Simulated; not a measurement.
Input file:

```
crystal:
  lattice:
    - [2.85629923, 0.0, 0.0]
    - [-1.42814961, 2.47362769, 0.0]
    - [0.0, 0.0, 2.78760653]
  atoms:
    - { symbol: Co, position: [0.0, 0.0, 0.0], spin: 2.0 }
    - { symbol: O, position: [0.6666666667, 0.3333333333, 0.5] }
hamiltonian:
  xc: pbe
  pseudopotentials: { kind: paw }
magnetization:
  spin_polarized: true
kpoints:
  mp_grid: { grid: [11, 11, 10] }
scf:
  occupations: { method: fermi_dirac, width: 0.05 }
output:
  forces: true
  stress: true
  eigenvalues: true
  write_density: true
  write_potential: true
  elf: true
  volumetric_format: npy
relax:
  f_tol: 0.01
  max_steps: 40
  cell: { stress_tol: 0.05 }
```

Run with:

```sh
dft run input.yaml --threads 2 --pin off --max-ram 5632MiB --backend cpu --events-out ev --progress --plain --runs-dir out
```

Below, planes, directions and counts refer to the conventional cell (a = 2.83 Å, b = 2.83 Å, c = 2.72 Å, α = 90.00°, β = 90.00°, γ = 120.00°).

The fields are those of the run's last geometry, not of the input's.

Space group P-6m2; a generated structure, not necessarily the stable one; built by placing these elements on a known structure type; spin-polarised.

All numbers below come from an electronic-structure code, Kohn-Sham DFT of a periodic cell, PBE, built-in PAW.

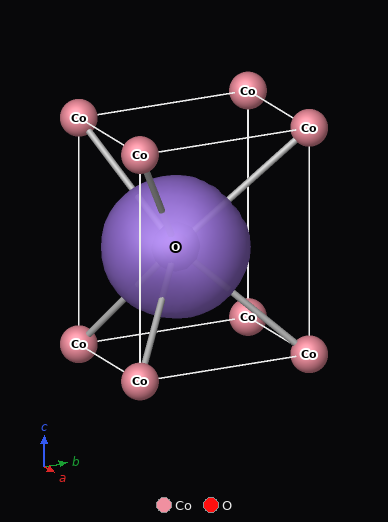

CoO. Isosurface of the electron localisation function at 0.6 (purple), seen slightly off an axis. Only the valence region is drawn (cores and ρ < 0.01 e/Å³ removed). Sticks mark near contacts.

Core electrons are frozen (PAW), and the valence fields are smoothed inside the atomic spheres.

> Where are the electrons localised?

The ELF exceeds this value in one region wrapped around O (its valence shell), counted in one cell of 2 atoms. Any copies at cell faces, edges or corners count once.

Values along the shortest contacts:
Co–O (2.13 Å): the ELF peaks at about 0.80 in the valence shell of O, 0.6 Å from its nucleus, and is about 0.15 at the midpoint: no localised pair shows between them.

> Does the calculation give a band gap?

It has no gap at the Fermi level in this calculation; for some compounds with open d or f shells that is a failure of the functional, or of the magnetic order tried, and not a property.

The PBE cell relaxation behind this (2 atoms in its input) needed 33 s on 2 threads of Arm Neoverse V2, with a peak memory of 0.35 GiB. The host was shared with other jobs. The program was a development build.
